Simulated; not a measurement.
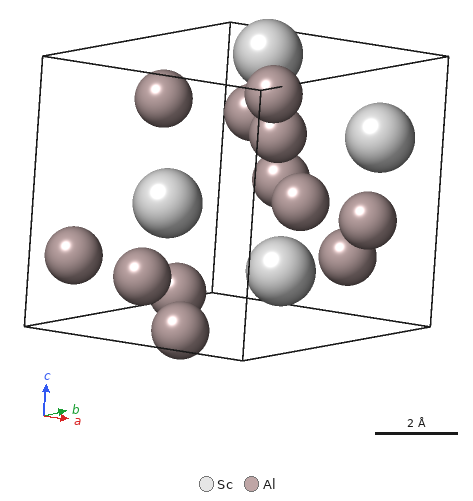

Starting frame of a dynamics run of an amorphous cell of composition ScAl3 (16 atoms in the cell). It starts from the last geometry of an earlier run, with fresh velocities. A spheres-only model of the simulation cell, seen from a free direction.

The calculation used DFT PBE, scalar-relativistic, plane waves, PAW.

Input file:
```yaml
crystal:
  lattice:
    - [7.024824, 0.200776, -0.009459]
    - [0.200776, 6.635876, 0.323421]
    - [-0.009459, 0.323421, 6.671066]
  atoms:
    - { symbol: Sc, position: [0.4482442921, 0.1942554891, 0.4886653083] }
    - { symbol: Sc, position: [0.7333573737, 0.4902670391, 0.2361666099] }
    - { symbol: Sc, position: [0.7702179339, 0.9334259137, 0.6788211231] }
    - { symbol: Sc, position: [0.4256368115, 0.7083589193, 0.9732166614] }
    - { symbol: Al, position: [0.1232501346, 0.5215765229, 0.7930123501] }
    - { symbol: Al, position: [0.9928777712, 0.6320764772, 0.4387662433] }
    - { symbol: Al, position: [0.1869903996, 0.3950469396, 0.1593501613] }
    - { symbol: Al, position: [0.9203275097, 0.1649517045, 0.9552839335] }
    - { symbol: Al, position: [0.4700910744, 0.2831020112, 0.0098685482] }
    - { symbol: Al, position: [0.986536034, 0.2703201595, 0.5518493755] }
    - { symbol: Al, position: [0.0286906979, 0.7773447352, 0.0349319535] }
    - { symbol: Al, position: [0.7005767562, 0.4633246723, 0.7429069875] }
    - { symbol: Al, position: [0.6553768413, 0.9380864571, 0.2234283707] }
    - { symbol: Al, position: [0.1934776821, 0.9254673263, 0.7007036666] }
    - { symbol: Al, position: [0.4745086293, 0.7670554697, 0.5076085769] }
    - { symbol: Al, position: [0.1966941369, 0.0060850555, 0.2877282528] }
  symmetry: { detect: false }
basis:
  ecutwfc: 420
  xc_grid: 1
kpoints:
  mp_grid: { grid: [1, 1, 1], shift: [0.25, 0.25, 0.25] }
hamiltonian:
  xc: pbe
scf:
  occupations: { method: fermi_dirac, width: 0.05 }
  lower_state_search: "off"
  convergence: { dr2_threshold: 1.0e-05 }
output:
  forces: true
  stress: true
md:
  timestep: 3.0
  n_steps: 100
  ensemble: nvt_langevin
  friction: 0.015
  temperature: 300.0
  initial_velocities: maxwell_boltzmann
  seed: 81368
```

Command:
```bash
dft run input.yaml --threads 2 --pin off --max-ram 5120MiB --backend cpu --events-out ev --progress --plain --runs-dir out
```

### Predict how the run goes.

The mean temperature in the second half is 350 K (standard deviation 73 K). The potential energy in the second half lies on average 92.4 meV per atom below the first frame. The first frame is far from relaxed (forces up to 2.7 eV/Å), so much of the motion is the structure settling. The mean pressure there is −0.7 GPa. Root-mean-square distances from the starting positions over the second half, with the common drift of all atoms taken out: Sc 0.39 Å, Al 0.34 Å. That is small against the typical shortest distance between atoms in the first frame, about 2.5 Å: the atoms vibrate about their sites and the arrangement holds.

Along the run (each row but the first and the last is the mean over the interval that it begins):

| time (fs) | potential energy (meV/atom) | T (K) | p (GPa) |
| --- | --- | --- | --- |
| 0.0 | 0.0 | 281 | 2.3 |
| 30.0 | -76.7 | 405 | -0.5 |
| 60.0 | -84.4 | 371 | -1.1 |
| 90.0 | -76.0 | 348 | -1.0 |
| 120.0 | -84.0 | 306 | -1.0 |
| 150.0 | -103.0 | 422 | -1.0 |
| 180.0 | -85.4 | 244 | -0.2 |
| 210.0 | -84.5 | 370 | -0.2 |
| 240.0 | -97.5 | 374 | -0.9 |
| 270.0 | -92.2 | 345 | -0.9 |
| 300.0 | -89.1 | 300 | -1.0 |

The paths of the atoms:

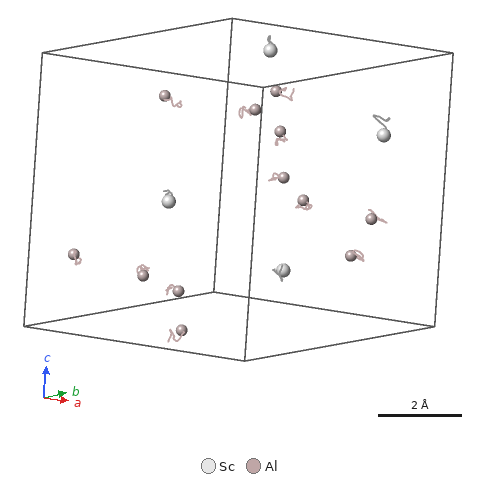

Limits of the set-up: the k-point mesh may be coarse for a cell with partly filled bands; the periodic images lie only 6.6 Å apart, so the values are limited by the cell's size.

Cost: 3.5 min on 2 threads of Intel(R) Xeon(R) Processor @ 2.50GHz (Skylake/Cascade Lake), with other jobs on the host, peak memory 0.45 GiB.
